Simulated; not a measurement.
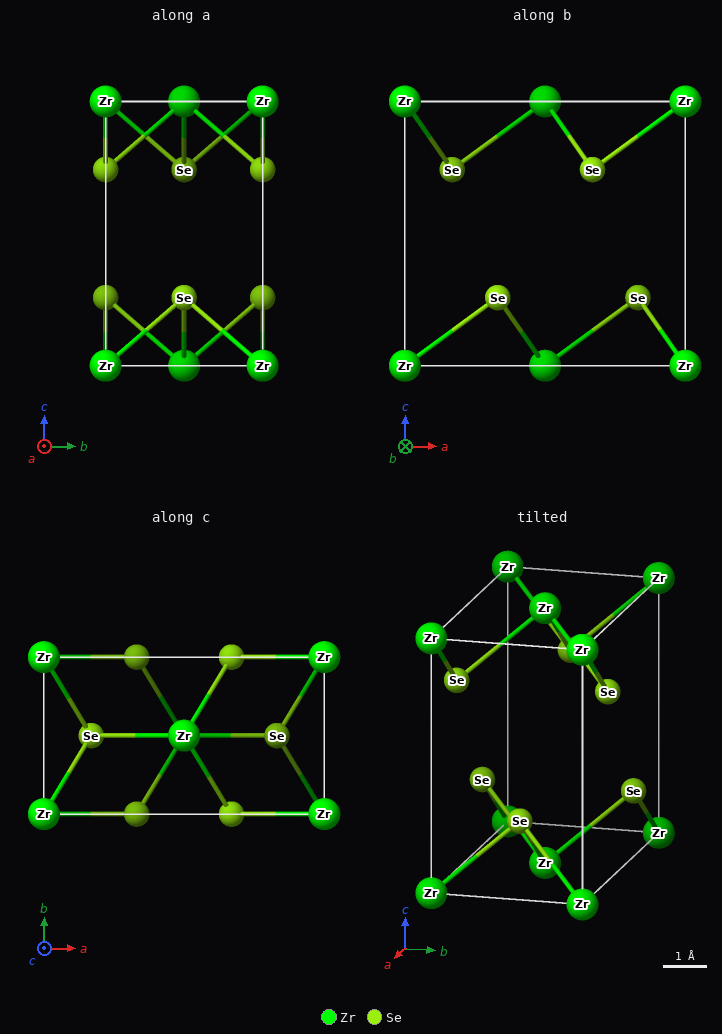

Ball-and-stick representation of a periodic structure, projected along the a axis, along the b axis, along the c axis and slightly off an axis. Lines trace the edges of the conventional unit cell.

Lattice parameters: a = 6.561 Å, b = 3.672 Å, c = 6.180 Å, α = 90.00°, β = 90.00°, γ = 90.00°. Put a along x and b in the xy plane.

### Express the structure as a POSCAR file, with free fractional coordinates to two decimals.

```
Zr Se
1.0
     6.561    0.000    0.000
     0.000    3.672    0.000
     0.000    0.000    6.180
Zr Se
2 4
Direct
  0.00 0.00 0.00
  0.50 0.50 0.00
  0.33 0.00 0.26
  0.17 0.50 0.74
  0.83 0.50 0.26
  0.67 0.00 0.74
```

The structure was taken from a structure type filled with these elements by a generator (whether the compound takes this form wasn't checked). The cell was then strained or its atoms displaced on purpose. A calculation with the program used it as input.

Run time: the PBE single point behind this (3 atoms in its input) took 4.8 s of wall time on 4 threads (processor not recorded). The program was a development build.
